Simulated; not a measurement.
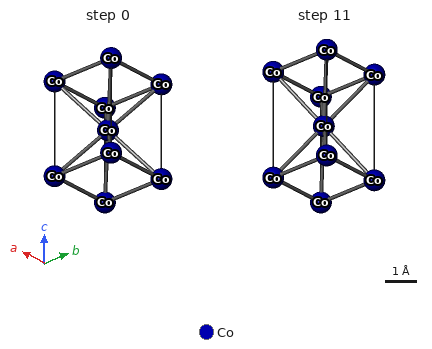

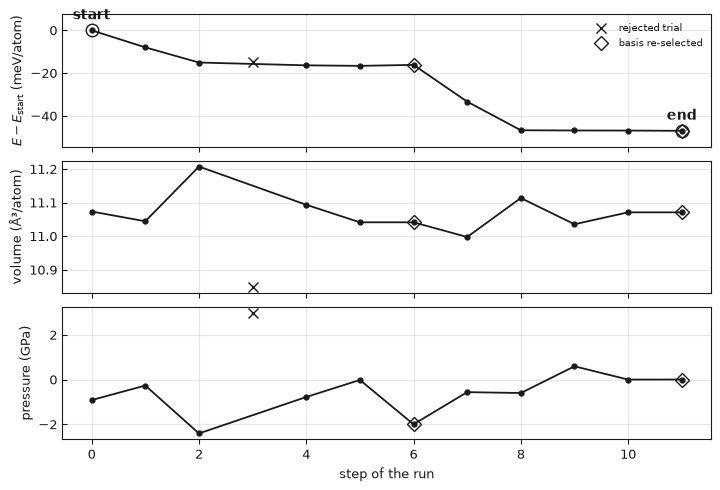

First and last geometry of a relaxation of crystalline Co (a generated structure, set up in Fm-3m), with the history of the run. A ball-and-stick model of the cell of the calculation, seen from a free direction.

Phase: fcc.

All numbers below come from DFT, r2SCAN, plane waves (500 eV) with PAW, scalar-relativistic.

Input file:
```yaml
crystal:
  lattice:
    - [2.5018880127, 0.0, 0.0]
    - [0.0, 2.5018880127, 0.0]
    - [0.0, 0.0, 3.5382039592]
  atoms:
    - { symbol: Co, position: [0.0, 0.0, 0.0], spin: 1.7 }
    - { symbol: Co, position: [0.5, 0.5, 0.5], spin: -1.7 }
hamiltonian:
  xc: r2scan
  pseudopotentials:
    kind: paw
    paw:
      Co: "pseudopotentials/Co.paw"
basis:
  ecutwfc: 500
  fft_grid_basis: typed
kpoints:
  mp_grid: { grid: [12, 12, 9], shift: [0, 0, 0] }
magnetization:
  spin_polarized: true
scf:
  occupations: { method: fermi_dirac, width: 0.05 }
relax:
  max_steps: 60
  f_tol: 0.01
  cell: {}
```

Launched with:
```bash
dft run input.yaml --threads 1 --pin off --max-ram 3584MiB --backend cpu --events-out ev --progress --plain --runs-dir out
```

### Read the history and describe the run.

It converged. Over 8 accepted moves (11 points after the start) the energy falls by 46.9 meV per atom. All forces vanish by symmetry, so only the cell relaxes. The pressure goes from −0.91 to 0.01 GPa. The line search rejected the trial step at point 3 of the run, counted from 0. The SCF was repeated twice at an unchanged geometry on a basis and grid sized afresh for the cell, which shifted the energy by 0.5 meV per atom at most. No atom moves by more than 0.005 Å relative to the cell. The drawn cell changes at constant volume: a = b 2.502 → 2.368 Å (−5.4 %), c 3.538 → 3.949 Å (+11.6 %). Some distances before and after: Co1–Co1 2.502 → 2.368 Å, Co1–Co2 2.502 → 2.589 Å. The space group (tolerance 0.01 Å) goes from Fm-3m (No. 225) to I4/mmm (No. 139). The run may lie on a higher electronic state than the lowest, so the end point isn't shown to be the ground-state structure.

Timing: the r2SCAN relaxation behind this (2 atoms in its input) needed 7 min (wall time) on one thread of Intel Xeon Platinum 8259CL (Skylake/Cascade Lake). The host was shared, and the program was a development build.
